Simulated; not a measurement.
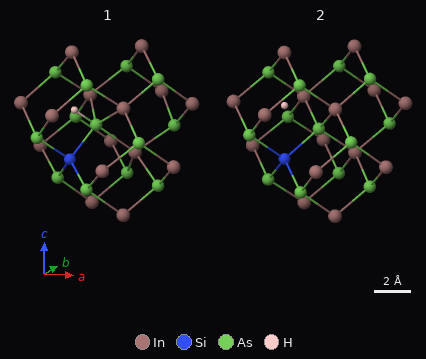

Two geometries of a defect cell of composition In31SiAs32H, drawn at one scale. One is the start of a relaxation, the other its converged end. A ball-and-stick model of the atoms within 5.8 Å of the atom that moves most (axes of the cell of the calculation (origin shifted)), seen slightly off an axis.

The calculation used an electronic-structure code, DFT, PBEsol, PAW, plane waves. (plane-wave cutoff 420 eV; k-point mesh 1 × 1 × 1; mesh shifted by (0.25, 0.25, 0.25); no spin polarisation; atoms relaxed in a fixed cell; force threshold 0.03 eV/Å; at most 80 steps)

Which of the two is the end point?

Structure 1 is the relaxed one. An As atom moves most: 0.68 Å along [−2 −2 1]. By element the largest moves are As 0.68 Å, In 0.43 Å, H 0.34 Å, Si 0.10 Å. The cell stays as it was. Some distances before and after: As–H 2.606 → 1.624 Å, As–In 2.667 → 2.953 Å, As–Si 2.668 → 2.449 Å, As–Si 2.630 → 2.423 Å. New near contacts form, among them: As–H (2.61 → 1.62 Å). Bond angles that change, for instance: As–In–As 108.1° → 91.2°, In–As–Si 109.2° → 94.9°, In–As–In 109.0° → 94.7°. After 10 geometry steps the energy has fallen by 1.382 eV per cell of the calculation. Largest force component: 1.2 eV/Å at the start, 0.018 eV/Å at the end.

Time and hardware: the PBEsol relaxation behind this (65 atoms in its input) took 12 s of wall time on one NVIDIA GB200 GPU, with 8 threads of Arm Neoverse V2. Command: `dft run in.yaml --threads 8 --pin off --max-ram 118750MiB --runs-dir r --events-out ev --progress --plain --backend cuda --devices 0, --max-vram 170GiB`. The host was shared, and the program was a development build.
